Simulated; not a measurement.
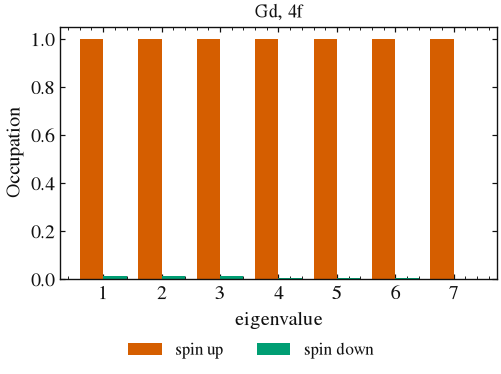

Eigenvalues of the local occupation matrix of the f shell (Löwdin-orthogonalised atomic projectors). System: GdN, space group Fm-3m (No. 225), 2 atoms in the cell, rocksalt type. DFT wPBEh, scalar-relativistic, plane waves, PAW, spin-polarised, 6×6×6 k mesh, 420 eV cutoff, Gaussian smearing of 0.05 eV.

Counting eigenvalues over 0.6 as filled, Gd has 7 filled f states (f⁷), 7 up and 0 down; the eigenvalues sum to 7.0.

Spin-orbit coupling is left out, which matters for Gd. Open shells can settle in several states, and this one need not be the lowest.

Run time: the wPBEh single point behind this (2 atoms in its input) took 23 s (wall time) on 4 threads of Arm Neoverse V1, with a peak memory of 1.2 GiB. The host was shared, and the program was a development build.
